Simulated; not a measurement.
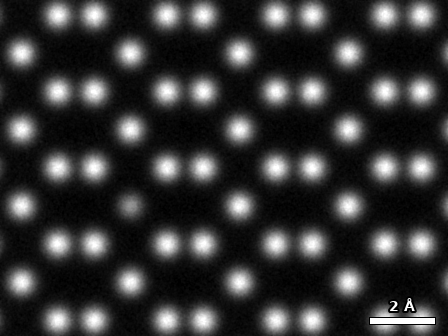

HAADF-like image of Ni (P6/mmm, No. 191) along [100]. Simulated incoherent Z contrast: every atom adds Z^1.7 spread by a probe of 0.58 Å full width; channelling and multiple scattering are left out. The probe carries 15 % of its weight in a tail 2.5 times as wide. The display is stretched by a gamma of 0.8; percentages refer to the linear signal. Shot noise was added.

The sample is 2 repeats (7.9 Å) thick. One point defect was put into the perfect crystal, without relaxing the atoms around it. Brightness is counted from the darkest point of the image. Host structure: the geometry given to an electronic-structure calculation, possibly off equilibrium; the starting structure was generated, so it need not be a known form of this composition.

### Where is the defect (in Å from the left and the top edge), and what does its contrast suggest?

At about 4 Å from the left and 6 Å from the top. The column is dimmer, which points to a vacancy or a lighter atom. The column holds 2 atoms (Ni) through the sample, and one Ni atom is missing, so its peak drops to about 50 % of that of its equals.

Run time: the calculation behind this (3 atoms in its input) needed 59 s of wall time on 2 threads of Arm Neoverse V1. Command: `dft run input.yaml --threads 2 --pin off --max-ram 5120MiB --backend cpu --events-out ev --progress --plain --runs-dir out`. The host was shared with other jobs. The program was a development build.
